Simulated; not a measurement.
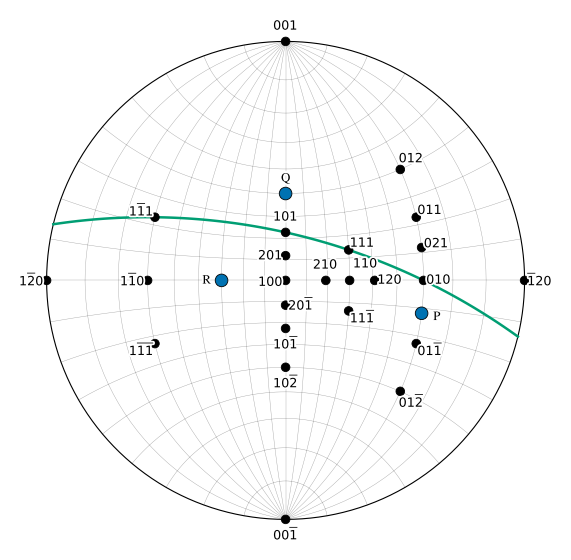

Crystal: Tl, the geometry relaxed with DFT r2SCAN, scalar-relativistic, plane waves, PAW; the starting structure was generated, so it need not be a known form of this composition. Stereographic projection of plane normals (upper hemisphere) centred on (1 0 0). Symmetry computed with spglib at a tolerance of 0.002 Å; standard conventional cell.

a = 8.794 Å, b = 8.794 Å, c = 18.184 Å, α = 90.00°, β = 90.00°, γ = 120.00°.

> Index the poles marked P, Q, R.

P is (0 2 −1), in four indices (0 2 −2 −1), 60.7° from the centre; Q is (1 0 2), in four indices (1 0 −1 2), 40.0° from the centre; R is (2 −1 0), in four indices (2 −1 −1 0), 30.0° from the centre.

> Which zone does the coloured great circle trace?

The zone [1 0 −1]: its poles satisfy h − l = 0.

> What is the angle between the normals of (1 −1 0) and (0 1 −1), and what are their d_hkl = 1/|g|?

117.5°; d = 7.616 Å and 7.025 Å.

The r2SCAN cell relaxation behind this (12 atoms in its input) took 21 min of wall time on 4 threads (processor not recorded). The program was a development build.
